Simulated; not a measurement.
Consider InSn₃Bi₈Te₁₆.

Input

```
crystal:
  lattice:
    - [-4.3926514191, 7.6083317501, 0.0013351842]
    - [-8.7853342856, -1.81618e-05, 0.0013351852]
    - [-2.1985048829, 1.2693073867, 13.7000826331]
  atoms:
    - { symbol: In, position: [0.0, 0.5, 0.0] }
    - { symbol: Sn, position: [0.5, 0.5, 0.0] }
    - { symbol: Sn, position: [0.0, 0.0, 0.0] }
    - { symbol: Sn, position: [0.5, 0.0, 0.0] }
    - { symbol: Bi, position: [0.7131126593, 0.2131126593, 0.7208636985] }
    - { symbol: Bi, position: [0.2135899127, 0.2137585583, 0.7186319254] }
    - { symbol: Bi, position: [0.7137585583, 0.7135899127, 0.7186319254] }
    - { symbol: Bi, position: [0.2135891668, 0.7135891668, 0.7185053211] }
    - { symbol: Bi, position: [0.7864108332, 0.2864108332, 0.2814946789] }
    - { symbol: Bi, position: [0.2862414417, 0.2864100873, 0.2813680746] }
    - { symbol: Bi, position: [0.7864100873, 0.7862414417, 0.2813680746] }
    - { symbol: Bi, position: [0.2868873407, 0.7868873407, 0.2791363015] }
    - { symbol: Te, position: [0.5677980264, 0.0677980264, 0.5940464694] }
    - { symbol: Te, position: [0.0677011699, 0.0676832081, 0.5941143283] }
    - { symbol: Te, position: [0.5676832081, 0.5677011699, 0.5941143283] }
    - { symbol: Te, position: [0.0679201439, 0.5679201439, 0.5932910946] }
    - { symbol: Te, position: [0.6443149041, 0.1443149041, 0.1338536355] }
    - { symbol: Te, position: [0.1438564415, 0.1460417239, 0.1325801872] }
    - { symbol: Te, position: [0.6460417239, 0.6438564415, 0.1325801872] }
    - { symbol: Te, position: [0.1438350979, 0.6438350979, 0.1326119537] }
    - { symbol: Te, position: [0.8561649021, 0.3561649021, 0.8673880463] }
    - { symbol: Te, position: [0.3539582761, 0.3561435585, 0.8674198128] }
    - { symbol: Te, position: [0.8561435585, 0.8539582761, 0.8674198128] }
    - { symbol: Te, position: [0.3556850959, 0.8556850959, 0.8661463645] }
    - { symbol: Te, position: [0.9320798561, 0.4320798561, 0.4067089054] }
    - { symbol: Te, position: [0.4323167919, 0.4322988301, 0.4058856717] }
    - { symbol: Te, position: [0.9322988301, 0.9323167919, 0.4058856717] }
    - { symbol: Te, position: [0.4322019736, 0.9322019736, 0.4059535306] }
basis:
  ecutwfc: 420
kpoints:
  mp_grid: { grid: [6, 6, 4] }
  band_path: { path: [[0.0, 0.0, 0.0], [0.05, 0.0, 0.0]], npoints: 1 }
hamiltonian:
  xc: pbesol
scf:
  occupations: { method: gaussian, width: 0.1 }
  n_extra_bands: 17
output:
  forces: true
  stress: true
  eigenvalues: true
  write_density: true
  write_potential: true
  elf: true
  volumetric_format: npy
```

Run with:

```sh
dft run input.yaml --threads 8 --pin off --max-ram 22528MiB --backend cpu --events-out ev --progress --plain --runs-dir out
```

Below, planes, directions and counts refer to the conventional cell (a = 15.22 Å, b = 8.79 Å, c = 13.93 Å, α = 90.00°, β = 100.51°, γ = 90.00°).

Space group C2/m; a generated structure, not necessarily the stable one; computed without spin polarisation.

Level of theory: DFT PBEsol, scalar-relativistic, plane waves, PAW.

Predict the valence pseudo-density and electron localisation function between the atoms.

Answer. Bi–Te (3.07 Å): the density is about 0.28 e/Å³ at the midpoint; the ELF peaks at about 0.65 in the valence shell of Te, 1.3 Å from its nucleus, and drops to about 0.35 between the two atoms.
In–Te (3.11 Å): ρ is about 0.22 e/Å³ halfway; the ELF peaks at about 0.65 in the valence shell of Te, 1.3 Å from its nucleus, and drops to about 0.25 between the two atoms.
Sn–Te (3.13 Å): ρ at the midpoint is about 0.23 e/Å³; the ELF peaks at about 0.65 in the valence shell of Te, 1.3 Å from its nucleus, and drops to about 0.35 between the two atoms.
Bi–Te (3.24 Å): ρ at the midpoint is about 0.21 e/Å³; the ELF peaks at about 0.65 in the valence shell of Te, 1.3 Å from its nucleus, and drops to about 0.35 between the two atoms.

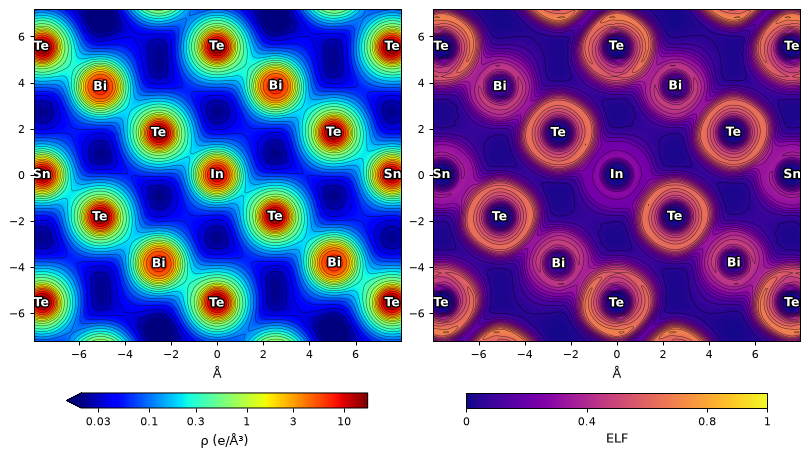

Computed valence pseudo-density and electron localisation function on the (010) plane of the conventional cell, in this order. 

Timing: the run behind this (28 atoms in its input) took 3 min of wall time on 8 threads of AMD EPYC 7R13 (Zen 3), with a peak memory of 12 GiB. The host was shared, so the time is rough. The program was a development build.
